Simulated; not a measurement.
**Geometry relaxation, with input and output: Sn24O47H (charge −1) (part 2 of 2)**

Sn24O47H (defect cell, 72 atoms in the cell, total charge −1); DFT, PBEsol, PAW, plane waves; cutoff 420 eV, 1×1×1 k-mesh, Fermi–Dirac smearing of 0.01 eV.

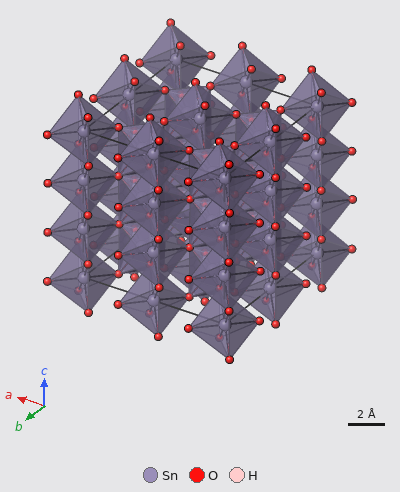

Fig. 1: The starting structure (polyhedral view of the cell of the calculation, seen at an oblique angle; polyhedra are completed across the faces of the cell).

### Output, continued
```
--- Forces (eV/Å), atoms counted from 1 ---
  atom   1  Sn     0.00099693     0.00799987     0.00784482
  atom   2  Sn    -0.00253926     0.01013821    -0.01274816
  atom   3  Sn     0.00235638     0.01810962     0.00577394
  atom   4  Sn    -0.00114497    -0.01750205     0.00518542
  atom   5  Sn     0.00647903    -0.00795751    -0.00262830
  atom   6  Sn     0.00847826    -0.01361774    -0.00301249
  atom   7  Sn    -0.00366998     0.01929751     0.01072754
  atom   8  Sn    -0.00963060     0.01182807    -0.00917727
  atom   9  Sn    -0.00224384     0.01794275    -0.00346861
  atom  10  Sn     0.00317199    -0.01899821     0.01200469
  atom  11  Sn     0.00502793    -0.01141995     0.00799878
  atom  12  Sn    -0.01112731    -0.01836063    -0.01405266
  atom  13  Sn    -0.01013811    -0.02827900     0.00167593
  atom  14  Sn    -0.00038938    -0.02952872    -0.00551124
  atom  15  Sn    -0.00698510    -0.02367410     0.00565441
  atom  16  Sn     0.00249373     0.02443259     0.01351674
  atom  17  Sn     0.00460131     0.01598081    -0.01103176
  atom  18  Sn     0.00045403     0.02132547    -0.00240819
  atom  19  Sn     0.00241371    -0.01876410     0.00293848
  atom  20  Sn    -0.00038447    -0.01424838    -0.00604045
  atom  21  Sn     0.00040561    -0.02431563     0.00650631
  atom  22  Sn     0.00920391     0.02021597     0.00638373
  atom  23  Sn    -0.00135422     0.02360452    -0.01949433
  atom  24  Sn     0.00552370     0.02950961     0.01317863
  atom  25  O      0.00499427     0.00941498    -0.00532537
  atom  26  O      0.00585136     0.00572227     0.00797528
  atom  27  O      0.01417007     0.00890069    -0.00923104
  atom  28  O     -0.00040601    -0.00684268    -0.00029904
  atom  29  O     -0.00710236    -0.00617311    -0.00462555
  atom  30  O     -0.00611465    -0.01146987     0.00498515
  atom  31  O      0.00298682     0.00701088    -0.01893776
  atom  32  O      0.01032986     0.01377596     0.00632015
  atom  33  O     -0.00027455     0.01431480     0.00775039
  atom  34  O     -0.01431370    -0.01961939    -0.01222630
  atom  35  O     -0.00563642    -0.01499501    -0.00324099
  atom  36  O     -0.00313393    -0.02172668     0.00234482
  atom  37  O      0.01233782     0.00977819    -0.00820563
  atom  38  O     -0.00240780     0.01583626     0.00737377
  atom  39  O      0.00302863     0.01162698     0.00921934
  atom  40  O      0.00110618    -0.01597384    -0.00143349
  atom  41  O      0.00363275    -0.00592950    -0.00135254
  atom  42  O     -0.00481936    -0.00836906     0.00320288
  atom  43  O     -0.00420855     0.01054652    -0.01562395
  atom  44  O      0.00804521     0.01142292     0.01369846
  atom  45  O      0.00588546     0.00768690     0.00027744
  atom  46  O     -0.00746010    -0.01391884    -0.00494334
  atom  47  O     -0.00166140    -0.00548409     0.00934649
  atom  48  O     -0.00641765    -0.00697936     0.00271330
  atom  49  O      0.00238363    -0.00063409     0.00042839
  atom  50  O      0.00035568     0.01087747     0.00039252
  atom  51  O     -0.01388898     0.02106985     0.00314411
  atom  52  O      0.00826003    -0.00307502    -0.00300958
  atom  53  O     -0.00803047    -0.00620072     0.00443746
  atom  54  O      0.00131712    -0.00461423     0.00077363
  atom  55  O     -0.01425940     0.00803172     0.00674866
  atom  56  O     -0.00037932     0.01387793    -0.00987891
  atom  57  O      0.00755365    -0.00739212    -0.00427294
  atom  58  O      0.00053097    -0.01374785     0.00730325
  atom  59  O      0.00022237    -0.00862514    -0.00530282
  atom  60  O      0.00115035     0.00280992     0.00002052
  atom  61  O      0.00481719    -0.00056709     0.00300402
  atom  62  O      0.00956597    -0.01052315     0.00198883
  atom  63  O     -0.01214768     0.00795793     0.00187935
  atom  64  O      0.00592372    -0.00007227     0.00306317
  atom  65  O     -0.00457478    -0.00200897    -0.00304150
  atom  66  O      0.00106127    -0.00425932     0.00358199
  atom  67  O     -0.00516474     0.00692426    -0.00210263
  atom  68  O      0.00568760    -0.00673156    -0.00666840
  atom  69  O     -0.00554044     0.00224281    -0.00596613
  atom  70  O     -0.00813444    -0.00908951     0.01194184
  atom  71  O     -0.00468338     0.01211662    -0.00670227
  atom  72  H      0.01755797     0.00935510    -0.00133826
  max |Σ_I F_I| component: 4.90e-6 eV/Å
--- Charged-cell corrections in eV (Makov–Payne, q = -1.000 e, ε = 12.000) ---
  F (periodic)     = -169158.858704  (uncorrected; the corrections below are reported, never added to it)
  E_corr1          = +0.177863  (monopole, q²α_M/2εL)
  F Makov-Payne    = -169158.680841  (F + E_corr1; no measured alignment; for a localised charge, not one spread in a band: unchecked)
--- Band table (eV) ---
  k-point 0: bands = ["-11.9820", "-11.9093", "-11.8988", "-11.8444", "-11.8218", "-11.7964", "-11.7580", "-11.7317", "-11.7198", "-11.7149", ... 172 levels left out ..., "2.5324", "2.6940", "2.8681", "3.0349", "3.1888", "3.3003", "3.3616", "3.6591", "3.7384", "3.9561", "4.1306", "4.1386", "4.1777", "4.2076", "4.2293", "4.2503", "4.3487", "4.3828", "4.4381", "4.4743", "4.5143", "4.6419", "4.7630", "4.8019", "4.8335", "4.8928", "4.9383", "4.9824", "5.0585",
      "5.0751", "5.1180", "5.1815", "5.2133", "5.2595", "5.3023", "5.3483", "5.4297", "5.4538", "5.5528", "5.5836", "5.6561", "5.6602", "5.7021", "5.7290", "5.8418", "5.8565", "5.8774", "5.8999", "5.9538", "5.9988", "6.0531", "6.1093", "6.1893", "6.2424", "6.3236", "6.3723", "6.4202", "6.4390", "6.6069", "6.6282", "6.6482", "6.7197", "6.7860", "6.8371", "6.9131", "6.9541", "7.0071", "7.0506", "7.1437",
      "7.1705", "7.2041", "7.2254", "7.2334", "7.2511", "7.2741", "7.3245", "7.3490", "7.3794", "7.4229", "7.4862", "7.5176", "7.5547", "7.5650", "7.5953", "7.6280", "7.6348", "7.6620", "7.6810", "7.7052", "7.7162", "7.7570", "7.7647", "7.7915", "7.8376", "7.8418", "7.8813", "7.9037", "7.9168", "7.9214", "7.9404", "7.9498", "7.9831", "7.9915", "8.0212", "8.0631", "8.0753", "8.0882", "8.1161", "8.1325",
      "8.1452", "8.1564", "8.1698", "8.1965", "8.2169", "8.2362", "8.2474", "8.2682", "8.2700", "8.2976", "8.3398", "8.3662", "8.4203", "8.4516", "8.5088", "8.5123", "8.5396", "8.8427", "11.1667", "11.9429", "12.1773", "12.7784", "12.9642", "13.0873", "13.2985", "13.6859", "13.7228", "13.7844", "13.9394", "13.9685", "14.0593", "14.1818", "14.2946", "14.4044", "14.4885", "14.6016", "14.7647", "14.8602", "14.9244", "15.1215",
      "15.2081", "15.4058", "15.5514", "15.6698", "15.7235", "15.9367", "16.0285", "16.0936", "16.2598", "16.3098", "16.6511", "16.8397", "16.9359", "16.9946", "17.0816", "17.1518", "17.3571", "17.3851", "17.4405", "17.4523", "17.4738", "17.5323", "17.5841", "17.6356", "17.6627", "17.7410", "17.8232", "17.9654", "18.2916", "18.3610", "18.4138", "18.5478", "18.7307", "18.7950", "18.9980", "19.0442", "19.0872", "19.1614", "19.2301", "19.2408",
      "19.2945", "19.4040", "19.4488", "19.5049", "19.5471", "19.6077", "19.6225", "19.7388", "19.7534", "19.8526", "19.8911"]
--- Relaxed structure (5 steps of the walk, 5 accepted, 0 SCFs on fresh bases) ---
  F+E_penalty+E_count = -169158.85870415 eV   max|allowed force component| = 2.953e-2 eV/Å
  atoms:
    - { symbol: Sn, position: [0.9977794990540143, 1.0019185433061029, 0.9998208093117167] }
    - { symbol: Sn, position: [0.0018357651640172586, 0.9976164256169563, 0.33230646992519675] }
    - { symbol: Sn, position: [1.0020704620971812, 0.9977537780291329, 0.667391206609325] }
    - { symbol: Sn, position: [0.0006075601880821116, 0.4988476649904827, -0.00015356583672068044] }
    - { symbol: Sn, position: [-8.84557562940284e-5, 0.5007149904647563, 0.33355358085620634] }
    - { symbol: Sn, position: [1.0000112362332425, 0.5006015935029616, 0.6660137886319847] }
    - { symbol: Sn, position: [0.5006718258549243, -0.0010793783802406011, -0.0002161229848658486] }
    - { symbol: Sn, position: [0.4988716548241969, -0.000630071410327252, 0.333665182476199] }
    - { symbol: Sn, position: [0.49885128080433744, 0.9994245469615305, 0.6661126371806346] }
    - { symbol: Sn, position: [0.4998070509616094, 0.5000307629655099, -0.0003154223425029723] }
    - { symbol: Sn, position: [0.4966662215868563, 0.5033514391512457, 0.32938137247243215] }
    - { symbol: Sn, position: [0.4966727470332722, 0.5028284048028312, 0.6699734905994404] }
    - { symbol: Sn, position: [0.25057021622156495, 0.2494487016313925, 0.16636091566634145] }
    - { symbol: Sn, position: [0.24848997586375965, 0.2486216255432659, 0.49968960930526507] }
    - { symbol: Sn, position: [0.2505460530878192, 0.24951207342526377, 0.833218723308784] }
    - { symbol: Sn, position: [0.24876330620962278, 0.7505982929603139, 0.16581573854880682] }
    - { symbol: Sn, position: [0.2498890384669511, 0.7495442983601095, 0.4998352716317998] }
    - { symbol: Sn, position: [0.24889636614042554, 0.750603430038833, 0.8337099653964812] }
    - { symbol: Sn, position: [0.7490606236090056, 0.25044378335081974, 0.16679279693205296] }
    - { symbol: Sn, position: [0.75643840027834, 0.24288962205208203, 0.4998488952351991] }
    - { symbol: Sn, position: [0.7491703399660172, 0.2504769047108526, 0.8329657466631146] }
    - { symbol: Sn, position: [0.7502169352131308, 0.7491597126514075, 0.16642281758432892] }
    - { symbol: Sn, position: [0.7511860410541461, 0.7511414970330935, 0.5000405689267241] }
    - { symbol: Sn, position: [0.7503770708084062, 0.749081108234442, 0.8332724704224089] }
    - { symbol: O, position: [0.1522749611811306, 0.15298926334808077, 0.9996481868479757] }
    - { symbol: O, position: [0.15306888068954042, 0.15244206960141396, 0.3324524212757006] }
    - { symbol: O, position: [0.15322943910920434, 0.1527594629639854, 0.6666671803179214] }
    - { symbol: O, position: [0.15290568692218384, 0.6517258050487146, 0.9994640364148433] }
    - { symbol: O, position: [0.154813065248701, 0.6513885916323146, 0.3334471491643066] }
    - { symbol: O, position: [0.15478584952919777, 0.6514220850820692, 0.6657007655805202] }
    - { symbol: O, position: [0.6519939777715419, 0.15350351948656157, -0.00023130353185447643] }
    - { symbol: O, position: [0.6482271050050569, 0.15827902938472743, 0.3363361446947817] }
    - { symbol: O, position: [0.6491476832932475, 0.15740380504076246, 0.6629769197539929] }
    - { symbol: O, position: [0.6522102498067662, 0.6527188576560475, -0.00022018418784261142] }
    - { symbol: O, position: [0.6531151056203258, 0.649611375958816, 0.3352305350100594] }
    - { symbol: O, position: [0.6542999890622064, 0.6479401372226036, 0.6638858436458561] }
    - { symbol: O, position: [0.34695047349941616, 0.34771368190870977, -3.585036128549299e-5] }
    - { symbol: O, position: [0.3523211229803881, 0.34501252826051204, 0.3356947000987391] }
    - { symbol: O, position: [0.3500902902726508, 0.34652495805326716, 0.6644924903885382] }
    - { symbol: O, position: [0.3475441640476047, 0.8468897491510926, 1.0000410143970615] }
    - { symbol: O, position: [0.3480426160172163, 0.8447168271606283, 0.3339134292733493] }
    - { symbol: O, position: [0.34805412281404235, 0.8448575126309436, 0.666179637864001] }
    - { symbol: O, position: [0.8462026485340878, 0.34735453451739856, 0.00021972303152203567] }
    - { symbol: O, position: [0.8415012908210618, 0.35069234086139944, 0.33674301869167655] }
    - { symbol: O, position: [0.8408656236271248, 0.3513644548478216, 0.6632045456346434] }
    - { symbol: O, position: [0.8465691132168918, 0.8475868512577364, 1.0000622193765663] }
    - { symbol: O, position: [0.8468936012546762, 0.8463304557374708, 0.333027206144927] }
    - { symbol: O, position: [0.8474265104006616, 0.8464576602822993, 0.667152064897218] }
    - { symbol: O, position: [0.09640997161755308, 0.4017244207978399, 0.16812451020179822] }
    - { symbol: O, position: [0.09561443930913395, 0.40111088308457193, 0.4996315713470066] }
    - { symbol: O, position: [0.09636564526955832, 0.40098228355976917, 0.831517140062277] }
    - { symbol: O, position: [0.09637998109806635, 0.9027121265016343, 0.16525698354371415] }
    - { symbol: O, position: [0.09801896028988888, 0.9019764768378866, 0.4997900885194507] }
    - { symbol: O, position: [0.0967206396259911, 0.9029711400114004, 0.8344234217613954] }
    - { symbol: O, position: [0.5967341432362814, 0.40371985381246367, 0.1675941642609521] }
    - { symbol: O, position: [0.5960201923101475, 0.4028833830652216, 0.8320045008958439] }
    - { symbol: O, position: [0.5982778143823636, 0.9030971674619113, 0.16810533774653333] }
    - { symbol: O, position: [0.5984420004726034, 0.9039115205479492, 0.49995206833025724] }
    - { symbol: O, position: [0.5980038427655272, 0.9032382599333528, 0.8316364848760245] }
    - { symbol: O, position: [0.4034527083312783, 0.09643894272623937, 0.16662550988688815] }
    - { symbol: O, position: [0.401239117881845, 0.09570693420902943, 0.49997053797340935] }
    - { symbol: O, position: [0.4034413342263276, 0.09710153111390622, 0.8327499662062464] }
    - { symbol: O, position: [0.4017136509786079, 0.5976732948099375, 0.16520879247981657] }
    - { symbol: O, position: [0.4053428354714793, 0.594091407878782, 0.4997577750114337] }
    - { symbol: O, position: [0.40229644848030865, 0.5981491554629041, 0.8341278595033205] }
    - { symbol: O, position: [0.9014822315908597, 0.09784711299726809, 0.16869001579632809] }
    - { symbol: O, position: [0.9055921882816869, 0.09396696541911896, 0.49986933973625924] }
    - { symbol: O, position: [0.9018718739943054, 0.09824935732712363, 0.8310251934054951] }
    - { symbol: O, position: [0.9026865377110421, 0.5962332933419482, 0.16687837933350583] }
    - { symbol: O, position: [0.904080391619014, 0.598521653052174, 0.49964841209722916] }
    - { symbol: O, position: [0.9029466813440915, 0.5957933281791807, 0.8330759344823352] }
    - { symbol: H, position: [0.593559584022483, 0.404520200780191, 0.500392171598909] }
--- Löwdin populations: 72 sites ---
  site symbol       q [e]
     0     Sn     12.3457
     1     Sn     12.3408
     2     Sn     12.3407
     3     Sn     12.3470
     4     Sn     12.3411
     5     Sn     12.3426
     6     Sn     12.3468
     7     Sn     12.3419
     8     Sn     12.3410
     9     Sn     12.3389
    10     Sn     12.4096
    11     Sn     12.4112
    12     Sn     12.3514
    13     Sn     12.3452
    14     Sn     12.3440
    15     Sn     12.3422
    16     Sn     12.3356
    17     Sn     12.3421
    18     Sn     12.3459
    19     Sn     12.3927
    20     Sn     12.3466
    21     Sn     12.3441
    22     Sn     12.3449
    23     Sn     12.3516
    24      O      6.7917
    25      O      6.7918
    26      O      6.7917
    27      O      6.7919
    28      O      6.7927
    29      O      6.7924
    30      O      6.7897
    31      O      6.7840
    32      O      6.7854
    33      O      6.7901
    34      O      6.7918
    35      O      6.7886
    36      O      6.7901
    37      O      6.7884
    38      O      6.7920
    39      O      6.7919
    40      O      6.7925
    41      O      6.7927
    42      O      6.7898
    43      O      6.7854
    44      O      6.7842
    45      O      6.7917
    46      O      6.7916
    47      O      6.7917
    48      O      6.7878
    49      O      6.7920
    50      O      6.7881
    51      O      6.7895
    52      O      6.7920
    53      O      6.7896
    54      O      6.7824
    55      O      6.7824
    56      O      6.7881
    57      O      6.7922
    58      O      6.7878
    59      O      6.7884
    60      O      6.7924
    61      O      6.7896
    62      O      6.7897
    63      O      6.7815
    64      O      6.7897
    65      O      6.7892
    66      O      6.7956
    67      O      6.7890
    68      O      6.7896
    69      O      6.7924
    70      O      6.7884
    71      H      1.2387
  spilling = 0.005188 (of n_electrons = 620.000000)
```

### Key numbers

| quantity | value |
| --- | --- |
| outcome | converged |
| electrons treated | 620 |
| free energy | −169158.8587 eV |
| Fermi energy | 11.555 eV |
| largest force (length of the vector) at the end | 0.033 eV/Å |
| wall time | 88 s (CPU time 11 min) |
| peak memory | 2 GiB |

### Remarks

The k-point mesh may be coarse for a cell of this size, so the results may not be converged.
